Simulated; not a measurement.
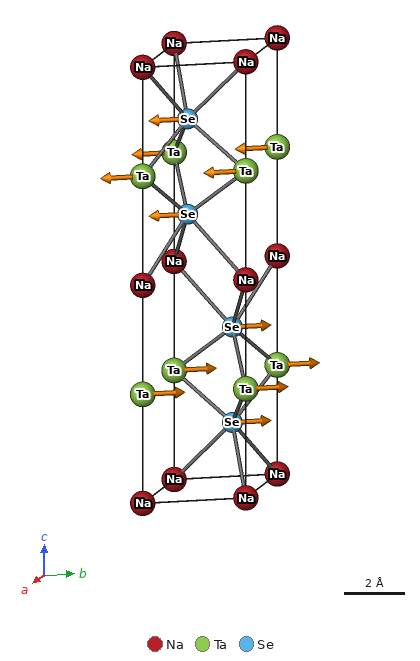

The lowest optical mode of solid NaTaSe₂ (a generated structure), space group P6₃/mmc (No. 194), at the zone centre. The orange arrows give the relative displacements of the atoms. Style: ball-and-stick. Shown: the cell of the calculation, slightly off an axis.

Level of theory: DFT PBE, scalar-relativistic, plane waves, PAW. Set-up: plane-wave cutoff 420 eV; k-point mesh 12 × 12 × 4; occupations fixed; no spin polarisation.

Frequencies are those without the non-analytic (LO–TO) term.

Q: Is the structure stable against all modes at this point?

A: Yes: this softest mode has a real frequency, and so have all others here. That speaks for this wave vector alone: the rest of the zone isn't judged here. This is the E₂g mode (doubly degenerate; one member of the set is drawn) at 32 cm⁻¹, the lowest optical level, Raman-active by symmetry. The Na atoms stay at rest; atoms of one kind move against one another, with no net shift of any sublattice; the kinetic energy is shared as Ta 56 %, Se 44 %.

Time and hardware: the PBE phonon run behind this took 18 min of wall time on 4 threads of Intel Xeon Platinum 8259CL (Skylake/Cascade Lake), with a peak memory of 5.7 GiB. The host was shared, so the time is rough. The program was a development build.
